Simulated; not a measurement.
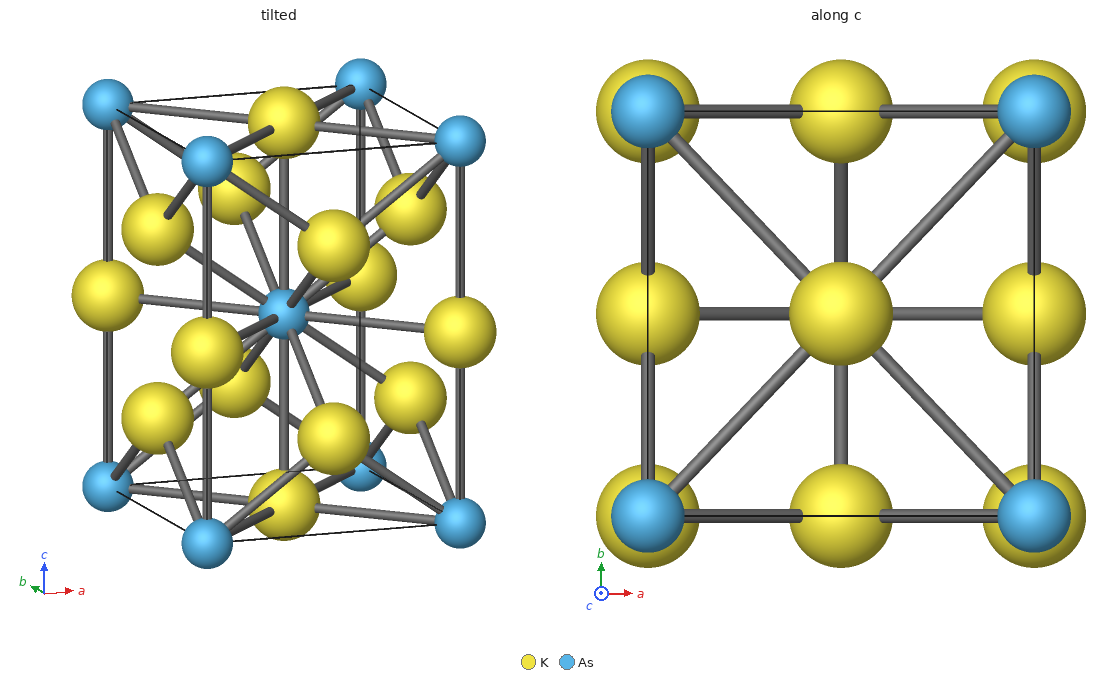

A ball-and-stick rendering, viewed slightly off an axis and along the c axis. The wireframe shows the conventional unit cell.

K3As, space group Immm (No. 71), a = 5.564 Å, b = 5.827 Å, c = 8.054 Å, α = 90.00°, β = 90.00°, γ = 90.00°. The cell started as a structure type filled with these elements by a generator (whether the compound takes this form wasn't checked). The cell was then strained or its atoms displaced on purpose. It went into a calculation with the program.

This one geometry was computed with an electronic-structure code (DFT, plane waves, PAW) at three levels of theory: r2SCAN, HSE06 and PBE. It was relaxed with r2SCAN and then strained.

How does the band gap change with the level of theory?

Answer. PBE: a gap of 0.60 eV, indirect; r2SCAN: a gap of 1.11 eV, indirect; HSE06: a gap of 1.23 eV, indirect.

Collect the results in a table.

Answer.
| level | cutoff (eV) | k-mesh of the run's cell | gap (eV) | pressure (GPa) |
| --- | --- | --- | --- | --- |
| r2SCAN | 500 | 6×6×6 | 1.11 | 0.1 |
| HSE06 | 420 | 4×4×4 | 1.23 | 0.4 |
| PBE | 420 | 6×6×6 | 0.60 | 0.9 |

Gaps are taken on the k-mesh, the band path or extra points of each run.

Wall times with 4 atoms in the input: PBE single point, 2.7 s; r2SCAN single point, 7.3 s; HSE06 single point, 53 s. They ran on 4 threads of Arm Neoverse V1. Each time covers all that its run computed. The hosts were shared, and the program was a development build.
